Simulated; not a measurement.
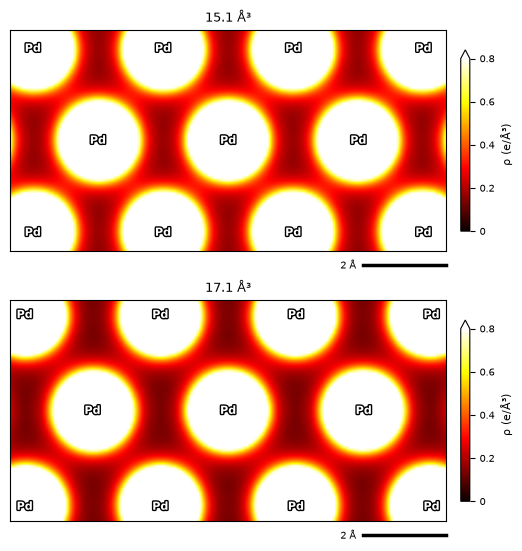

Pd. The valence charge density (pseudo) of cells scaled evenly to different volumes (given per atom above each panel), on the (110) plane of each (indices in the axes of the cell below), at one length scale and on one colour scale.

A generated structure, not necessarily the stable one; the program warned that a starting moment wasn't kept; spin-polarised, but the moments vanished.

Theory: DFT, BLYP, plane waves (420 eV) with PAW, scalar-relativistic.

The density is the valence pseudo-density of a PAW calculation; it isn't the true density close to the nuclei.

The largest cell:

```cif
data_structure
_symmetry_space_group_name_H-M 'P 1'
_symmetry_Int_Tables_number 1
_cell_length_a 3.2464
_cell_length_b 3.2464
_cell_length_c 3.2464
_cell_angle_alpha 90.000
_cell_angle_beta 90.000
_cell_angle_gamma 90.000
_cell_volume 34.21
loop_
_atom_site_label
_atom_site_type_symbol
_atom_site_fract_x
_atom_site_fract_y
_atom_site_fract_z
_atom_site_occupancy
Pd1 Pd 0.00000 0.00000 0.00000 1
Pd2 Pd 0.50000 0.50000 0.50000 1
```

| volume (Å³/atom) | Pd–Pd contact in the plane (Å) | ρ at its midpoint (e/Å³) | pressure (GPa) | 
| --- | --- | --- | --- |
| 15.13 | 2.699 | 0.319 | 14.0 | 
| 15.79 | 2.737 | ? | ? | 
| 17.11 | 2.811 | 0.257 | −4.5 | 

> What values belong in the row with question marks?

Over the known rows ln ρ falls by 1.93 per Å of Pd–Pd distance (the line through the two), which gives 0.296 e/Å³ at 2.737 Å; the calculation gives 0.296 e/Å³. For the pressure, a straight line in volume between the neighbouring rows gives 7.8 GPa; the calculation gives 6.2, lower because pressure rises ever faster on compression.

Cost: 3 timed runs behind this (BLYP equation of state; inputs of 2 atoms) took 8.6 to 9.3 s of wall time each, on 2 threads (processor not recorded). The program was a development build.
